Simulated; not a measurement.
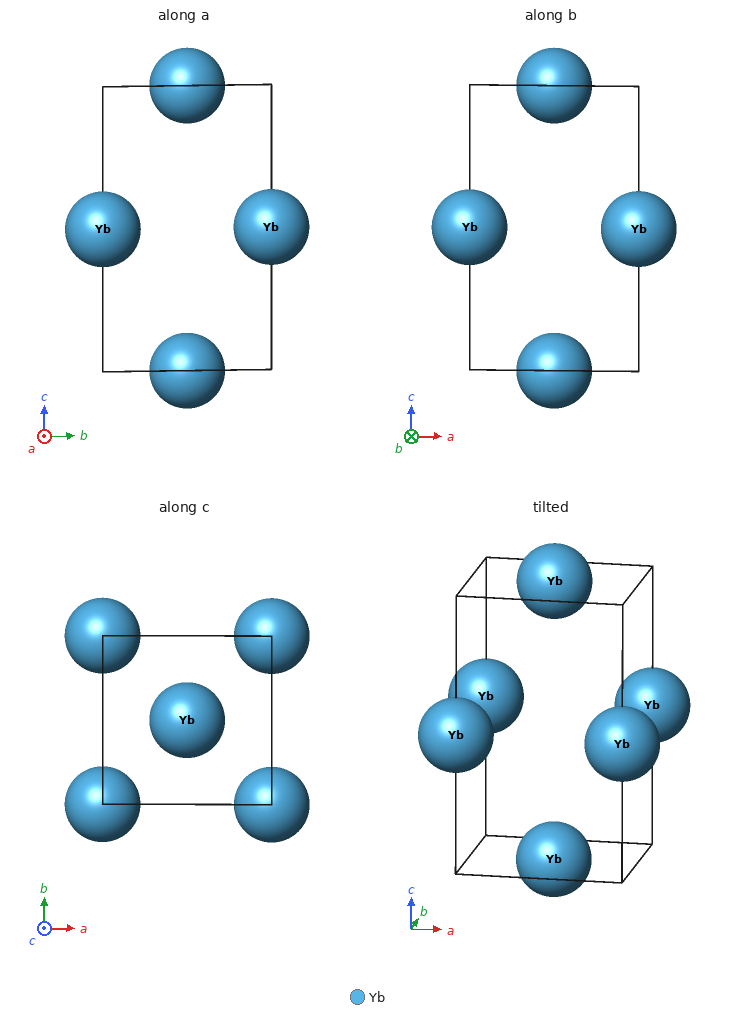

Spheres-only drawing of the structure, looking along the a axis, along the b axis, along the c axis and slightly off an axis. The lines enclose the drawn cell (a repeat of the simulation cell); boundary atoms appear with their images.

Lattice parameters: a = 3.4596 Å, b = 3.4465 Å, c = 5.8273 Å, α = 89.186°, β = 90.598°, γ = 90.163°.

**From the views, write a CIF in P1 with every atom of the cell.**

```cif
data_structure
_symmetry_space_group_name_H-M 'P 1'
_symmetry_Int_Tables_number 1
_cell_length_a 3.4596
_cell_length_b 3.4465
_cell_length_c 5.8273
_cell_angle_alpha 89.186
_cell_angle_beta 90.598
_cell_angle_gamma 90.163
_cell_volume 69.47
loop_
_atom_site_label
_atom_site_type_symbol
_atom_site_fract_x
_atom_site_fract_y
_atom_site_fract_z
_atom_site_occupancy
Yb1 Yb 0.0000 0.0000 0.5000 1
Yb2 Yb 0.5000 0.5000 0.0000 1
```

The picture shows a generated cell, made by substituting some atoms of a known structure; the geometry isn't optimised. The program was used for an electronic-structure calculation on it.

Run time: the run behind this needed 35 s of wall time on one thread (processor not recorded). The program was a development build.
